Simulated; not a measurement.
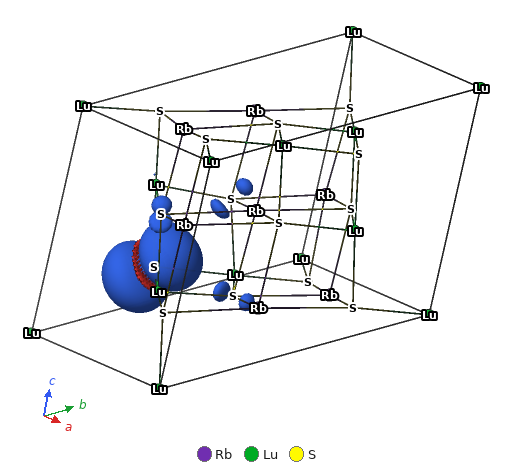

The picture shows: RbLuS$_{2}$ (cell charge +1, with a compensating background) (cell with a defect). Isosurfaces of the spin density at +0.01 (blue) and −0.01 e/Å³ (red), seen slightly off an axis. Sticks mark near contacts.

Built by placing these elements on a known structure type; Hubbard U of 5.5 eV on S p only; spin-polarised.

Computed with DFT PBE+U, scalar-relativistic, plane waves, PAW.

> Which atoms carry the moments, and with what signs?

The spin density sits on S: +0.7 μB in one cell of 28 atoms: a single local moment. The cell of the calculation (28 atoms) carries 1.0 μB of net spin moment.

The PBE+U relaxation behind this (28 atoms in its input) took 5.9 min of wall time on 8 threads of Arm Neoverse V2, with a peak memory of 6 GiB. The host was shared, so the time is rough. The program was a development build.
